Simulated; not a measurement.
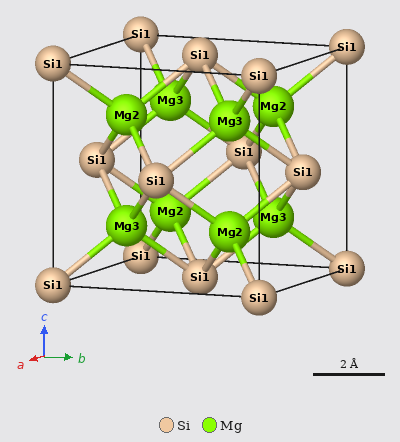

The structure (ball-and-stick view of the cell 4 times as large as that of the calculation, set on its symmetry axes, seen slightly off an axis; atoms are numbered from 1 in the order of the input).

**Single-point calculation, with input and output: Mg2Si**

System: Mg2Si (3 atoms in the cell).
Method: density functional or hybrid calculation with the settings of its input, plane waves.

The structure was built on a prototype by a generator. The geometry comes from this level: r2SCAN.

### Input
```yaml
crystal:
  lattice:
    - [0.0, 3.1689631853, 3.1689631853]
    - [3.1689631853, 0.0, 3.1689631853]
    - [3.1689631853, 3.1689631853, 0.0]
  atoms:
    - { symbol: Si, position: [0.0, 0.0, 0.0] }
    - { symbol: Mg, position: [0.25, 0.25, 0.25] }
    - { symbol: Mg, position: [0.75, 0.75, 0.75] }
kpoints:
  mp_grid: { grid: [4, 4, 4] }
hamiltonian:
  xc: { exchange: pbe, correlation: pbe, exx: { coeff: 1.5 } }
scf:
  occupations: { method: fixed }
  n_extra_bands: 4
output:
  forces: true
  stress: true
  eigenvalues: true
```

Run as:
```bash
dft run input.yaml --threads 4 --pin off --max-ram 3686MiB --backend cpu --events-out ev --progress --plain --runs-dir out
```

### Output
```
Error: invalid value for `hamiltonian.xc.exx.coeff`: must be finite and in (0, 1]; got 1.5
```

### What the run reported

```csv
quantity,value
outcome,refused by the program
space group (tolerance 0.01 Å),Fm-3m (225)
hardware,"4 CPU threads, shared host"
```

### What went wrong

Some settings of this run were drawn to be unusual or wrong. The program refused the input: “invalid value for `hamiltonian.xc.exx.coeff`: must be finite and in (0, 1]; got 1.5”

The run behind this (3 atoms in its input) lasted 0.03 s of wall time on 4 threads (processor not recorded). The program was a development build.
